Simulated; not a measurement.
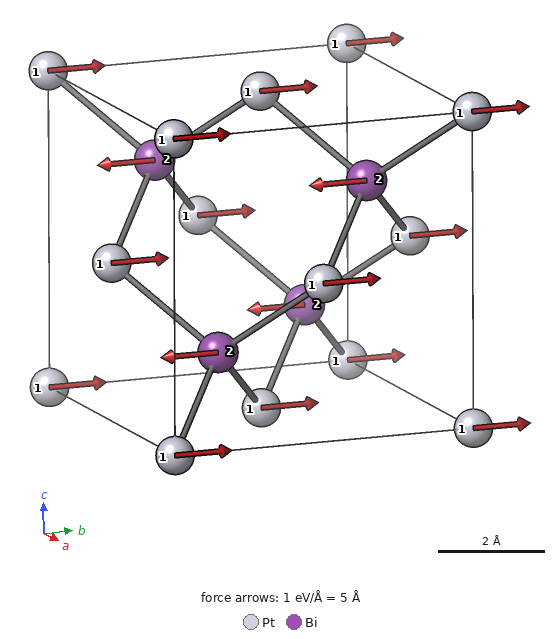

A changed version of solid BiPt (built on the zincblende type), with the computed forces as red arrows. Besides, the cell is strained by +1.0 % along [1 0 −1], −1.0 % along [1 0 1], none along the third axis (volume 0.0 %). A ball-and-stick model of the conventional cell (4 times the calculation's cell), seen slightly off an axis. Lengths and directions refer to the drawn axes.

Method: DFT r2SCAN, scalar-relativistic, plane waves, PAW. Settings: plane-wave cutoff 500 eV; k-point mesh 10 × 10 × 10; occupations gaussian; smearing width 0.05 eV; no spin polarisation.

Question: Where do the forces point?

Answer: The atoms keep their fractional coordinates. No relaxation follows. Energy change: +1.4 meV per atom. Pressure: 0.1 GPa before, 0.1 GPa after. The principal stresses (compression positive) are 0.9 GPa along [1 0 1], 0.2 GPa along b, −0.7 GPa along [1 0 −1]. The largest forces, 0.24 eV/Å, act on Pt1 and Bi2; on Bi2 it points along −b. Among the bonded contacts that change: Bi–Pt 2.669 → 2.651 to 2.687 Å. The space group (tolerance 0.01 Å) goes from F-43m (No. 216) to Imm2 (No. 44).

Timing: of two timed runs behind this (r2SCAN single point; inputs of 2 atoms), the shorter took 11 s of wall time and the longer 37 s, on 2 threads of Arm Neoverse N1. Launch command: `dft run input.yaml --threads 2 --pin off --max-ram 2662MiB --backend cpu --events-out ev --progress --plain --runs-dir out`. The hosts were shared with other jobs. The program was a development build.
